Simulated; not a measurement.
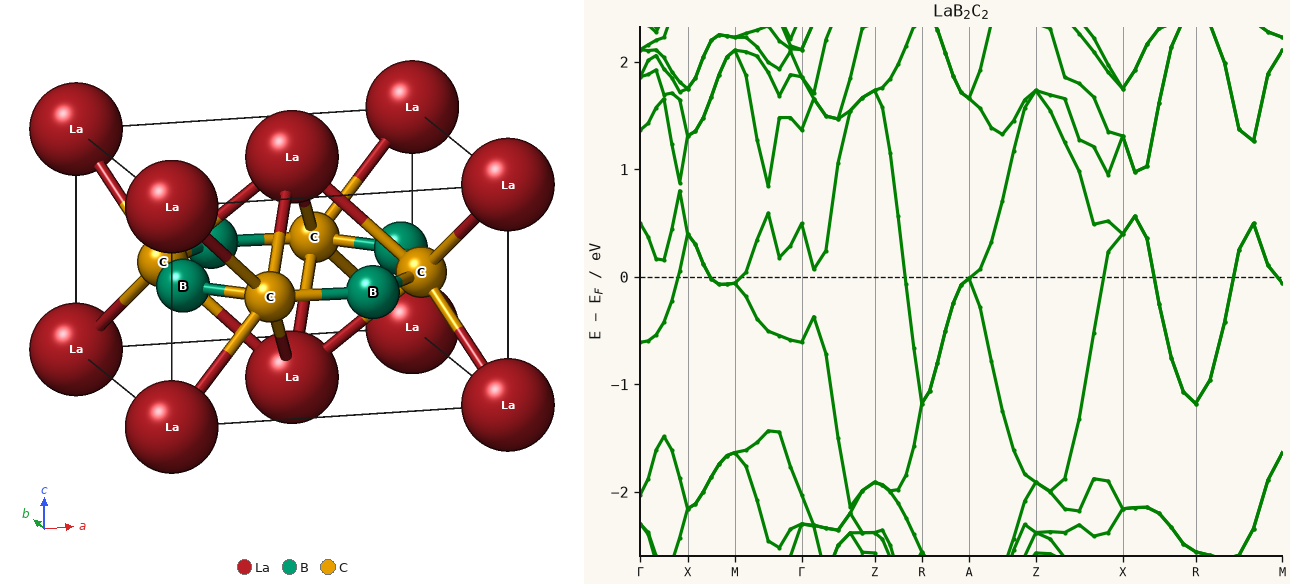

The picture comes from a calculation with the program.

Band structure, beside the structure. Energies are counted from the Fermi level. The path runs straight from each named point to the next. The path has few k points, so lines between them are rough.

Input of the run:

```
crystal:
  lattice:
    - [5.658885, 0.0, 0.0]
    - [0.0, 5.658885, 0.0]
    - [0.0, 0.0, 3.665854]
  atoms:
    - { symbol: La, position: [0.0, 0.0, 0.0] }
    - { symbol: La, position: [0.5, 0.5, 0.0] }
    - { symbol: B, position: [0.3629, 0.8629, 0.5] }
    - { symbol: B, position: [0.1371, 0.3629, 0.5] }
    - { symbol: B, position: [0.6371, 0.1371, 0.5] }
    - { symbol: B, position: [0.8629, 0.6371, 0.5] }
    - { symbol: C, position: [0.1618, 0.6618, 0.5] }
    - { symbol: C, position: [0.3382, 0.1618, 0.5] }
    - { symbol: C, position: [0.8382, 0.3382, 0.5] }
    - { symbol: C, position: [0.6618, 0.8382, 0.5] }
  symmetry: { tolerance: 0.0003 }
kpoints:
  mp_grid: { grid: [6, 6, 9], shift: [0, 0, 0] }
  band_path:
    path:
      - [0.0, 0.0, 0.0]
      - [0.0, 0.5, 0.0]
      - [0.5, 0.5, 0.0]
      - [0.0, 0.0, 0.0]
      - [0.0, 0.0, 0.5]
      - [0.0, 0.5, 0.5]
      - [0.5, 0.5, 0.5]
      - [0.0, 0.0, 0.5]
      - [0.0, 0.5, 0.0]
      - [0.0, 0.5, 0.5]
      - [0.5, 0.5, 0.0]
    npoints: 6
magnetization:
  spin_polarized: false
scf:
  occupations: { method: fermi_dirac }
  lower_state_search: "off"
  max_iter: 200
hamiltonian:
  pseudopotentials: { kind: paw }
  xc: r2scan
basis:
  ecutwfc: 500
  fft_grid_basis: typed
output:
  forces: true
  stress: true
  eigenvalues: true
  bader: true
  populations: true
  elf: true
  write_potential: true
  volumetric_format: npy
  dos:
    e_range: [-12, 8]
    de: 0.05
    projected: { site_lists: { B: [B], C: [C], La: [La] } }
checkpoint:
  read: saved_state
```

Does this material conduct, going by its bands?

Answer. A metal: bands cross the Fermi level along this path.

Which levels at Z lie nearest to the Fermi level?

Answer. At Z the nearest levels lie 1.91 eV below and 1.73 eV above the Fermi level.

The structure was built from a prototype or by substitution, so it need not be a known phase. The atoms aren't at rest in this cell (largest force 0.5 eV/Å), so the relaxed material can differ. The cell is at −10 GPa in this functional.

Cost: the run behind this (10 atoms in its input) took 2.4 min of wall time on one thread (processor not recorded). The program was a development build.
